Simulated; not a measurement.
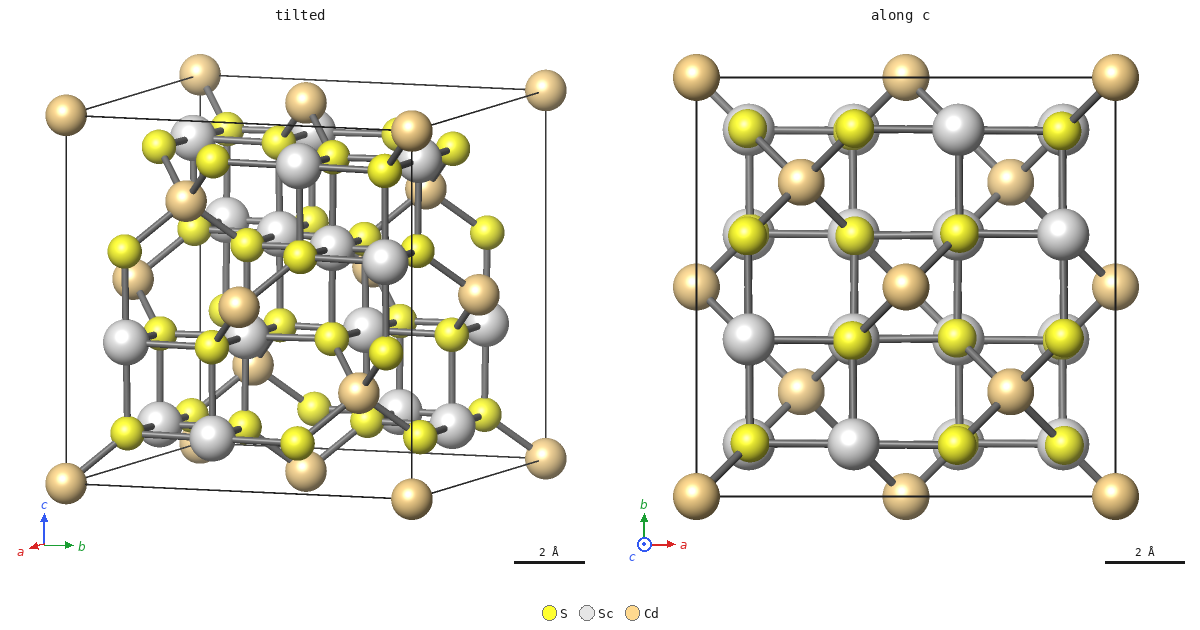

The figure gives a ball-and-stick picture of the atoms, viewed slightly off an axis and along the c axis. One conventional unit cell is outlined, and atoms on its boundary appear in each equivalent place. Cell: a = 10.62 Å, b = 10.62 Å, c = 10.62 Å, α = 90.00°, β = 90.00°, γ = 90.00°.

Note that this is a generated cell, made by putting these elements into a known structure type (the compound may or may not exist in this form), and that it hasn't been relaxed. It was run through an electronic-structure code as a DFT input.

Describe the arrangement of the atoms.

Answer. The material is Sc₂CdS₄. It is face-centred cubic, space group Fd-3m (No. 227). This arrangement goes by the name spinel. Content of the cell: 16 Sc, 8 Cd, 32 S (Z = 8). S bonds to three Sc and one Cd (about 2.6 Å to Sc, 2.4 Å to Cd). The Sc atoms are each bonded to six S in an octahedral arrangement at about 2.6 Å. Cd is linked to four S in a tetrahedral arrangement at about 2.4 Å. The bonds build a three-dimensional framework.

Results below were computed with DFT, PAW plane waves, r2SCAN; the settings were E_cut = 500 eV, k-points about 0.26 Å⁻¹ apart, Fermi-Dirac smearing of 0.013 eV, no spin polarisation.

How large a gap does the method give, if there is one?

Answer. A semiconductor at this level, with a gap of 1.09 eV on the k-mesh.

How charged are the atoms, by the Bader scheme?

Answer. Sc +1.90 e; Cd +0.98 e; S -1.19 e.

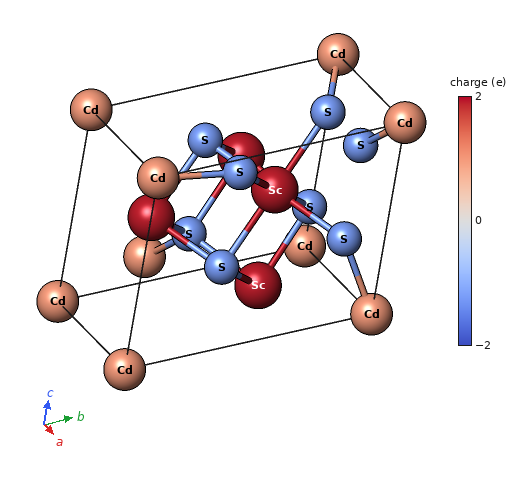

The atoms coloured by those charges. The run's cell of 14 atoms is drawn, so axes and origin can differ from the first picture.

Do the forces and the stress vanish for this geometry?

Answer. No. The largest force is 2.35 eV/Å, on S. The pressure is 3.0 GPa, so the cell would expand.

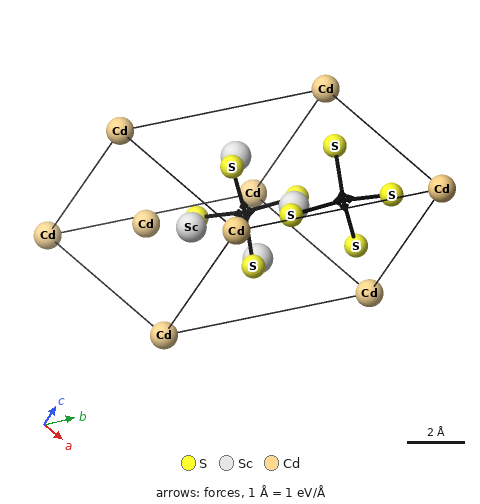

The forces as arrows. The run's cell of 14 atoms is drawn, so axes and origin can differ from the first picture.

The run behind this (14 atoms in its input) took 5 min (wall time) on one thread (processor not recorded). The program was a development build.
